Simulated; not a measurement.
Run report: Ga₂O, geometry relaxation (part 2 of 2)

Continued. System: Ga₂O (P-3m1, 6 atoms in the cell). Method: DFT PBE, scalar-relativistic, plane waves, PAW, no spin polarisation; cutoff 420 eV, 12×12×4 k-mesh, Fermi–Dirac smearing of 0.15 eV. It belongs to a series of runs on one base structure; here: cell and atoms relaxed tightly for response.

Geometry of the input (Å; fractional positions):
```
3.0596  0.0000  0.0000
-1.5298  2.6497  0.0000
0.0000  0.0000  13.1664
Ga 0.0000  0.0000  0.4042
Ga 0.0000  0.0000  0.5958
Ga 0.6667  0.3333  0.0946
Ga 0.3333  0.6667  0.9054
O  0.6667  0.3333  0.3454
O  0.3333  0.6667  0.6546
```

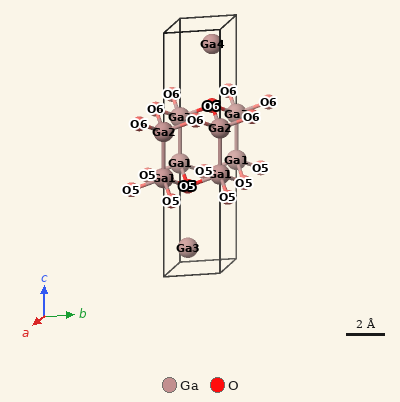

*The geometry at step 7 of the log (ball-and-stick view of the cell of the calculation, seen slightly off an axis; neighbours outside the cell are drawn fainter; atoms are numbered from 1 in the order of the input).*

### What the program printed, continued
```
relax step  14: F+E_penalty+E_count = -16267.24536826 eV  Δ(F+E_penalty+E_count) = +6.012e-5 eV  max|allowed force component| = 3.126e-2 eV/Å  Δτ_max = 0.0010 Å  P = +0.027 GPa  Ω = 108.294 Å³  energy of the carried Pulay correction = -3.269e-4 eV  (8 SCF iters, dr2 threshold 8.25e-11 eV, rejected (line search))
Crystal: 6 atoms, lattice volume = 108.301 Å³
preconditioner: auto → LDOS  [metal: Δε(μ)=0.092 eV  Ē_g=16.199 eV  σ=0.150 eV  W_gap=0.15  n_scr=28 (ndim 8)  ℏωp=28.5 eV  f_vac=0.114  D(μ)=1.18/eV (n_scr^D=4)  β→1.0]
SCF 15 converged in 9 iterations: F = -16267.245409 eV  dr2 = 2.91e-13
relax step  15: F+E_penalty+E_count = -16267.24540914 eV  Δ(F+E_penalty+E_count) = +1.924e-5 eV  max|allowed force component| = 1.826e-5 eV/Å  Δτ_max = 0.0002 Å  P = +0.000 GPa  Ω = 108.301 Å³  energy of the carried Pulay correction = -3.368e-4 eV  (9 SCF iters, accepted)
iter 1 solved again at ethr=9.41e-8 eV; its pass at ethr=3.10e-3 eV (dr2=6.02e-5 eV) is discarded
SCF iter   1: F=—  HF=-16267.245483 eV  |F-HF|=—  |Δ(HF+E_count)|=         —  Δρ=9.47e-5  dr2=2.26e-7  ethr=9.41e-8  ⟨swp⟩=3.3  Hψ=17448  notcnv=0
preconditioner: auto → LDOS  [metal: Δε(μ)=0.093 eV  Ē_g=16.199 eV  σ=0.150 eV  W_gap=0.15  n_scr=28 (ndim 8)  ℏωp=28.5 eV  f_vac=0.114  D(μ)=1.18/eV (n_scr^D=4)  β→1.0]
SCF iter   2: F=—  HF=-16267.245760 eV  |F-HF|=—  |Δ(HF+E_count)|=   2.77e-4  Δρ=7.67e-6  dr2=4.72e-8  ethr=3.53e-10  ⟨swp⟩=2.3  Hψ=5066  notcnv=0
SCF iter   3: F=—  HF=-16267.245760 eV  |F-HF|=—  |Δ(HF+E_count)|=   1.02e-8  Δρ=8.04e-6  dr2=7.06e-8  ethr=7.38e-11  ⟨swp⟩=2.0  Hψ=4996  notcnv=0
SCF iter   4: F=—  HF=-16267.245760 eV  |F-HF|=—  |Δ(HF+E_count)|=   1.04e-9  Δρ=1.78e-6  dr2=2.56e-9  ethr=7.38e-11  ⟨swp⟩=2.8  Hψ=4887  notcnv=0
SCF iter   5: F=—  HF=-16267.245760 eV  |F-HF|=—  |Δ(HF+E_count)|=   1.58e-9  Δρ=3.69e-7  dr2=1.36e-10  ethr=4.00e-12  ⟨swp⟩=2.0  Hψ=4832  notcnv=0
SCF iter   6: F=—  HF=-16267.245760 eV  |F-HF|=—  |Δ(HF+E_count)|=  2.11e-10  Δρ=8.43e-8  dr2=1.24e-11  ethr=1.00e-12  ⟨swp⟩=1.9  Hψ=2961  notcnv=0
SCF iter   7: F=-16267.245760 eV  HF=-16267.245760 eV  |F-HF|=1.82e-12  |Δ(HF+E_count)|=  5.46e-12  Δρ=2.74e-8  dr2=1.42e-12  ethr=1.00e-12  ⟨swp⟩=5.4  Hψ=12098  notcnv=0
SCF 16 converged in 7 iterations: F = -16267.245760 eV  dr2 = 1.42e-12
relax step  16: F+E_penalty+E_count = -16267.24575966 eV  Δ(F+E_penalty+E_count) = -3.505e-4 eV  max|allowed force component| = 2.978e-5 eV/Å  Δτ_max = 0.0000 Å  P = +0.001 GPa  Ω = 108.301 Å³  stress off target by 5.44e-3 GPa  SCF on the basis re-selected at this cell (its energy is not comparable with the rows above)  (7 SCF iters)
basis re-selected at this cell: Δ(F+E_penalty+E_count) = -3.505e-4 eV, ΔP = +0.001 GPa vs the last step (what re-selecting the basis moved, of the pressure what is left beyond the Pulay correction that the steps carried, after the strain that the cell walked since its last selection, with what the two solves' SCF thresholds leave and, on support functions, any second-order correction that the steps lacked; it is no measure of the basis error at this ecutwfc). This SCF's stress stands 5.44e-3 GPa from its target on what of the cell is left free (relax.cell.stress_tol is 1.00e-2 GPa) and its largest allowed force component is 2.98e-5 eV/Å (relax.f_tol is 1.00e-3 eV/Å): within both
SCF converged after 7 iterations
Free energy (F): -16267.245760 eV
Harris-Foulkes:  -16267.245760 eV  (|F-HF|=1.82e-12)
Internal energy: -16267.156980 eV  (E = F + TS)
E sigma→0 (E₀):  -16267.201370 eV
Entropy (-TS):   -0.088780 eV (-14.797 meV/atom)
Fermi energy:    7.360342 eV
--- Per-component energies (eV) ---
  E_band       = -319.371331
  E_kinetic    = 807.208119
  E_local      = -10041.245951  (includes V_loc(G=0)·N_el)
  E_nonlocal   = 1795.554081
  E_hartree    = 4624.771130
  E_xc         = -421.192631
  E_vxc        = -416.178387  (∫ρ·V_xc dr)
  E_paw        = -8270.168020  (= ΣΔE_a)
  E_vpaw       = -1714.255944  (= ΣTr[D̂ρ^β])
  E_aug_tail   = 0.004538  (compensation charges beyond the density's cutoff)
  E_ewald      = -4762.088245
  E_smearing   = -0.088780  (= −TS)
  E_closure    = -0.000000  (closes the sum)
  Σ components = -16267.245760   (vs F -16267.245760, Δ=0.00e0)
--- Forces (eV/Å), atoms counted from 1 ---
  atom   1  Ga    -0.00000000    -0.00000000    -0.00002978
  atom   2  Ga     0.00000000     0.00000000     0.00002978
  atom   3  Ga    -0.00000000    -0.00000000    -0.00001289
  atom   4  Ga     0.00000000     0.00000000     0.00001289
  atom   5  O     -0.00000000    -0.00000000     0.00002285
  atom   6  O      0.00000000     0.00000000    -0.00002285
  max |Σ_I F_I| component: 1.27e-17 eV/Å
--- Stress (GPa, compression-positive) ---
       -0.001190      -0.000000       0.000000
        0.000000      -0.001190       0.000000
        0.000000       0.000000       0.005443
  P = ⅓ Tr σ = 0.0010 GPa (0.010 kbar)
--- Band table (eV; the first three rows and the last of 69) ---
  k-point 0: bands = ["-13.5486", "-13.4889", "-8.4698", "-8.4698", "-8.4603", "-8.4603", "-8.3663", "-8.1997", "-8.1997", "-8.0805", "-8.0805", "-8.0217", "-7.5414", "-7.5154", "-7.4620", "-7.4620", "-7.4592", "-7.4592", "-7.3948", "-7.3948", "-7.3472", "-7.3472", "-2.2399", "-1.6071", "0.3501", "1.6569", "3.2713", "3.2713", "3.2974", "3.2974", "4.1608", "6.0060", "6.7592", "9.9424", "10.7422", "14.5216", "15.7223", "16.0564", "16.0564", "17.2655"]
  k-point 1: bands = ["-13.5486", "-13.4889", "-8.4698", "-8.4698", "-8.4603", "-8.4603", "-8.3663", "-8.1997", "-8.1997", "-8.0805", "-8.0805", "-8.0217", "-7.5414", "-7.5154", "-7.4620", "-7.4620", "-7.4592", "-7.4592", "-7.3948", "-7.3948", "-7.3472", "-7.3472", "-2.2349", "-1.6195", "0.3899", "1.5914", "3.2711", "3.2711", "3.2971", "3.2971", "4.2947", "5.7136", "7.0035", "9.7242", "10.9688", "14.2137", "16.0563", "16.0563", "16.1395", "17.2659"]
  k-point 2: bands = ["-13.5486", "-13.4889", "-8.4698", "-8.4698", "-8.4603", "-8.4603", "-8.3663", "-8.1997", "-8.1997", "-8.0805", "-8.0805", "-8.0217", "-7.5415", "-7.5154", "-7.4620", "-7.4620", "-7.4592", "-7.4592", "-7.3948", "-7.3948", "-7.3472", "-7.3472", "-2.2297", "-1.6317", "0.4331", "1.5248", "3.2710", "3.2710", "3.2968", "3.2968", "4.4632", "5.4510", "7.1882", "9.5508", "11.1516", "13.9777", "16.0562", "16.0562", "16.5347", "17.2663"]
  k-point 68: bands = ["-12.8673", "-12.8673", "-8.3748", "-8.3748", "-8.3236", "-8.2105", "-8.2105", "-8.1766", "-8.1766", "-7.9693", "-7.5134", "-7.5064", "-7.5064", "-7.4898", "-7.4898", "-7.4053", "-7.4053", "-7.4021", "-7.3925", "-7.3754", "-7.3503", "-7.3503", "-1.1180", "-0.6137", "0.3648", "0.3648", "2.7108", "2.7108", "4.4464", "4.4464", "5.1264", "6.2366", "7.6126", "7.6126", "8.4680", "9.4686", "9.4686", "11.7430", "12.0978", "12.0978"]
--- Relaxed structure (13 steps of the walk, 10 accepted, 3 SCFs on fresh bases) ---
  F+E_penalty+E_count = -16267.24575966 eV   max|allowed force component| = 2.978e-5 eV/Å   (the final SCF, on the basis selected at the relaxed cell)
  cell:  # Å, volume = 108.3012 Å³
    - [3.0552007146248568, -2.8826471882630284e-11, 2.7391554603933757e-18]
    - [-1.5276003572874641, 2.6458814325399103, -1.581452142420264e-18]
    - [1.1787595903441286e-17, -1.052825601171937e-18, 13.39748682003244]
  atoms:
    - { symbol: Ga, position: [3.945265476009901e-19, -4.290126234168781e-20, 0.40594399322009156] }
    - { symbol: Ga, position: [-3.945265476009897e-19, 4.290126234169075e-20, 0.5940560067799084] }
    - { symbol: Ga, position: [0.6666666666666667, 0.3333333333333333, 0.0937134107104197] }
    - { symbol: Ga, position: [0.3333333333333333, 0.6666666666666666, 0.9062865892895804] }
    - { symbol: O, position: [0.6666666666666667, 0.3333333333333333, 0.34812755158567993] }
    - { symbol: O, position: [0.3333333333333333, 0.6666666666666666, 0.65187244841432] }
```

### Trajectory as extended XYZ (Å, eV, eV/Å), 16 frames, from step=1 to step=16
```
6
Lattice="3.0596 0.0000 0.0000 -1.5298 2.6497 0.0000 0.0000 0.0000 13.1664" Properties=species:S:1:pos:R:3:forces:R:3 step=1 energy=-16267.24473 pressure_GPa=-0.02
Ga    0.0000    0.0000    5.3219    0.0000   0.0000   0.0047
Ga    0.0000    0.0000    7.8445    0.0000   0.0000  -0.0047
Ga    1.5298    0.8832    1.2454    0.0000   0.0000   0.0186
Ga    0.0000    1.7664   11.9210    0.0000   0.0000  -0.0186
O     1.5298    0.8832    4.5478    0.0000   0.0000   0.0056
O     0.0000    1.7664    8.6186    0.0000   0.0000  -0.0056
6
Lattice="3.0583 0.0000 0.0000 -1.5291 2.6485 0.0000 0.0000 0.0000 13.1990" Properties=species:S:1:pos:R:3:forces:R:3 step=2 energy=-16267.24478 pressure_GPa=-0.02
Ga    0.0000    0.0000    5.3390    0.0000   0.0000  -0.0067
Ga    0.0000    0.0000    7.8600    0.0000   0.0000   0.0067
Ga    1.5291    0.8828    1.2516    0.0000   0.0000   0.0042
Ga    0.0000    1.7657   11.9474    0.0000   0.0000  -0.0042
O     1.5291    0.8828    4.5640    0.0000   0.0000   0.0084
O     0.0000    1.7657    8.6350    0.0000   0.0000  -0.0084
6
Lattice="3.0556 0.0000 0.0000 -1.5278 2.6462 0.0000 0.0000 0.0000 13.2687" Properties=species:S:1:pos:R:3:forces:R:3 step=3 energy=-16267.24436 pressure_GPa=0.05
Ga    0.0000    0.0000    5.3738    0.0000   0.0000   0.0103
Ga    0.0000    0.0000    7.8949    0.0000   0.0000  -0.0103
Ga    1.5278    0.8821    1.2559    0.0000   0.0000  -0.0040
Ga    0.0000    1.7642   12.0128    0.0000   0.0000   0.0040
O     1.5278    0.8821    4.5993    0.0000   0.0000  -0.0074
O     0.0000    1.7642    8.6694    0.0000   0.0000   0.0074
6
Lattice="3.0567 0.0000 0.0000 -1.5284 2.6472 0.0000 0.0000 0.0000 13.3163" Properties=species:S:1:pos:R:3:forces:R:3 step=4 energy=-16267.24356 pressure_GPa=-0.08 accepted=F
Ga    0.0000    0.0000    5.3982    0.0000   0.0000  -0.0199
Ga    0.0000    0.0000    7.9181    0.0000   0.0000   0.0199
Ga    1.5284    0.8824    1.2565    0.0000   0.0000  -0.0046
Ga    0.0000    1.7648   12.0598    0.0000   0.0000   0.0046
O     1.5284    0.8824    4.6224    0.0000   0.0000   0.0160
O     0.0000    1.7648    8.6939    0.0000   0.0000  -0.0160
6
Lattice="3.0562 0.0000 0.0000 -1.5281 2.6467 0.0000 0.0000 0.0000 13.2913" Properties=species:S:1:pos:R:3:forces:R:3 step=5 energy=-16267.24402 pressure_GPa=0.00
Ga    0.0000    0.0000    5.3854    0.0000   0.0000   0.0000
Ga    0.0000    0.0000    7.9059    0.0000   0.0000   0.0000
Ga    1.5281    0.8822    1.2546    0.0000   0.0000  -0.0002
Ga    0.0000    1.7645   12.0367    0.0000   0.0000   0.0002
O     1.5281    0.8822    4.6107    0.0000   0.0000  -0.0001
O     0.0000    1.7645    8.6806    0.0000   0.0000   0.0001
6
Lattice="3.0561 0.0000 0.0000 -1.5280 2.6466 0.0000 0.0000 0.0000 13.3012" Properties=species:S:1:pos:R:3:forces:R:3 step=6 energy=-16267.24390 pressure_GPa=-0.00
Ga    0.0000    0.0000    5.3903    0.0000   0.0000   0.0002
Ga    0.0000    0.0000    7.9109    0.0000   0.0000  -0.0002
Ga    1.5280    0.8822    1.2546    0.0000   0.0000   0.0000
Ga    0.0000    1.7644   12.0466    0.0000   0.0000   0.0000
O     1.5280    0.8822    4.6156    0.0000   0.0000   0.0000
O     0.0000    1.7644    8.6856    0.0000   0.0000   0.0000
6
Lattice="3.0561 0.0000 0.0000 -1.5280 2.6466 0.0000 0.0000 0.0000 13.3012" Properties=species:S:1:pos:R:3:forces:R:3 step=7 energy=-16267.24558 pressure_GPa=0.02
Ga    0.0000    0.0000    5.3903    0.0000   0.0000   0.0001
Ga    0.0000    0.0000    7.9109    0.0000   0.0000  -0.0001
Ga    1.5280    0.8822    1.2546    0.0000   0.0000   0.0000
Ga    0.0000    1.7644   12.0466    0.0000   0.0000   0.0000
O     1.5280    0.8822    4.6156    0.0000   0.0000   0.0001
O     0.0000    1.7644    8.6856    0.0000   0.0000  -0.0001
6
Lattice="3.0554 0.0000 0.0000 -1.5277 2.6461 0.0000 0.0000 0.0000 13.3601" Properties=species:S:1:pos:R:3:forces:R:3 step=8 energy=-16267.24490 pressure_GPa=0.01
Ga    0.0000    0.0000    5.4200    0.0000   0.0000  -0.0004
Ga    0.0000    0.0000    7.9401    0.0000   0.0000   0.0004
Ga    1.5277    0.8820    1.2552    0.0000   0.0000   0.0000
Ga    0.0000    1.7640   12.1049    0.0000   0.0000   0.0000
O     1.5277    0.8820    4.6454    0.0000   0.0000  -0.0010
O     0.0000    1.7640    8.7147    0.0000   0.0000   0.0010
6
Lattice="3.0554 0.0000 0.0000 -1.5277 2.6461 0.0000 0.0000 0.0000 13.3652" Properties=species:S:1:pos:R:3:forces:R:3 step=9 energy=-16267.24482 pressure_GPa=-0.01 accepted=F
Ga    0.0000    0.0000    5.4219    0.0000   0.0000   0.0058
Ga    0.0000    0.0000    7.9434    0.0000   0.0000  -0.0058
Ga    1.5277    0.8820    1.2555    0.0000   0.0000  -0.0005
Ga    0.0000    1.7640   12.1098    0.0000   0.0000   0.0005
O     1.5277    0.8820    4.6471    0.0000   0.0000   0.0009
O     0.0000    1.7640    8.7181    0.0000   0.0000  -0.0009
6
Lattice="3.0555 0.0000 0.0000 -1.5278 2.6462 0.0000 0.0000 0.0000 13.3626" Properties=species:S:1:pos:R:3:forces:R:3 step=10 energy=-16267.24485 pressure_GPa=0.00
Ga    0.0000    0.0000    5.4211    0.0000   0.0000  -0.0005
Ga    0.0000    0.0000    7.9415    0.0000   0.0000   0.0005
Ga    1.5278    0.8821    1.2553    0.0000   0.0000  -0.0001
Ga    0.0000    1.7641   12.1073    0.0000   0.0000   0.0001
O     1.5278    0.8821    4.6464    0.0000   0.0000   0.0007
O     0.0000    1.7641    8.7162    0.0000   0.0000  -0.0007
6
Lattice="3.0554 0.0000 0.0000 -1.5277 2.6461 0.0000 0.0000 0.0000 13.3723" Properties=species:S:1:pos:R:3:forces:R:3 step=11 energy=-16267.24472 pressure_GPa=0.00
Ga    0.0000    0.0000    5.4260    0.0000   0.0000   0.0007
Ga    0.0000    0.0000    7.9463    0.0000   0.0000  -0.0007
Ga    1.5277    0.8820    1.2553    0.0000   0.0000   0.0001
Ga    0.0000    1.7640   12.1171    0.0000   0.0000  -0.0001
O     1.5277    0.8820    4.6514    0.0000   0.0000  -0.0004
O     0.0000    1.7640    8.7209    0.0000   0.0000   0.0004
6
Lattice="3.0554 0.0000 0.0000 -1.5277 2.6461 0.0000 0.0000 0.0000 13.3723" Properties=species:S:1:pos:R:3:forces:R:3 step=12 energy=-16267.24573 pressure_GPa=0.01
Ga    0.0000    0.0000    5.4260    0.0000   0.0000   0.0006
Ga    0.0000    0.0000    7.9463    0.0000   0.0000  -0.0006
Ga    1.5277    0.8820    1.2553    0.0000   0.0000   0.0000
Ga    0.0000    1.7640   12.1171    0.0000   0.0000   0.0000
O     1.5277    0.8820    4.6514    0.0000   0.0000  -0.0003
O     0.0000    1.7640    8.7209    0.0000   0.0000   0.0003
6
Lattice="3.0552 0.0000 0.0000 -1.5276 2.6459 0.0000 0.0000 0.0000 13.3958" Properties=species:S:1:pos:R:3:forces:R:3 step=13 energy=-16267.24543 pressure_GPa=0.00
Ga    0.0000    0.0000    5.4379    0.0000   0.0000  -0.0011
Ga    0.0000    0.0000    7.9579    0.0000   0.0000   0.0011
Ga    1.5276    0.8820    1.2554    0.0000   0.0000   0.0002
Ga    0.0000    1.7639   12.1404    0.0000   0.0000  -0.0002
O     1.5276    0.8820    4.6632    0.0000   0.0000   0.0003
O     0.0000    1.7639    8.7325    0.0000   0.0000  -0.0003
6
Lattice="3.0547 0.0000 0.0000 -1.5274 2.6455 0.0000 0.0000 0.0000 13.4006" Properties=species:S:1:pos:R:3:forces:R:3 step=14 energy=-16267.24537 pressure_GPa=0.03 accepted=F
Ga    0.0000    0.0000    5.4388    0.0000   0.0000   0.0313
Ga    0.0000    0.0000    7.9619    0.0000   0.0000  -0.0313
Ga    1.5274    0.8818    1.2569    0.0000   0.0000  -0.0035
Ga    0.0000    1.7637   12.1437    0.0000   0.0000   0.0035
O     1.5274    0.8818    4.6653    0.0000   0.0000  -0.0148
O     0.0000    1.7637    8.7354    0.0000   0.0000   0.0148
6
Lattice="3.0552 0.0000 0.0000 -1.5276 2.6459 0.0000 0.0000 0.0000 13.3975" Properties=species:S:1:pos:R:3:forces:R:3 step=15 energy=-16267.24541 pressure_GPa=0.00
Ga    0.0000    0.0000    5.4386    0.0000   0.0000   0.0000
Ga    0.0000    0.0000    7.9589    0.0000   0.0000   0.0000
Ga    1.5276    0.8820    1.2555    0.0000   0.0000   0.0000
Ga    0.0000    1.7639   12.1420    0.0000   0.0000   0.0000
O     1.5276    0.8820    4.6640    0.0000   0.0000   0.0000
O     0.0000    1.7639    8.7335    0.0000   0.0000   0.0000
6
Lattice="3.0552 0.0000 0.0000 -1.5276 2.6459 0.0000 0.0000 0.0000 13.3975" Properties=species:S:1:pos:R:3:forces:R:3 step=16 energy=-16267.24576 pressure_GPa=0.00
Ga    0.0000    0.0000    5.4386    0.0000   0.0000   0.0000
Ga    0.0000    0.0000    7.9589    0.0000   0.0000   0.0000
Ga    1.5276    0.8820    1.2555    0.0000   0.0000   0.0000
Ga    0.0000    1.7639   12.1420    0.0000   0.0000   0.0000
O     1.5276    0.8820    4.6640    0.0000   0.0000   0.0000
O     0.0000    1.7639    8.7335    0.0000   0.0000   0.0000
```

### Summary

| quantity | value |
| --- | --- |
| outcome | converged |
| space group (tolerance 0.01 Å) | P-3m1 (164) |
| electrons treated | 64 |
| free energy | −16267.2458 eV |
| Fermi energy | 7.360 eV |
| gap on the k-point mesh | none (metallic) |
| pressure | 0.00 GPa |
| final volume | 108.30 Å³ |
| largest force (length of the vector) at the end | under 0.001 eV/Å |
| final cell | a = 3.055 Å, b = 3.055 Å, c = 13.397 Å, α = 90.00°, β = 90.00°, γ = 120.00° |
| hardware | 2 threads of Intel Xeon (Granite Rapids), 176 GiB of memory available, shared host |
| wall time | 1.9 min (CPU time 3.6 min) |
| peak memory | 0.58 GiB |

### Notes

Results are sensitive to the k-point mesh.
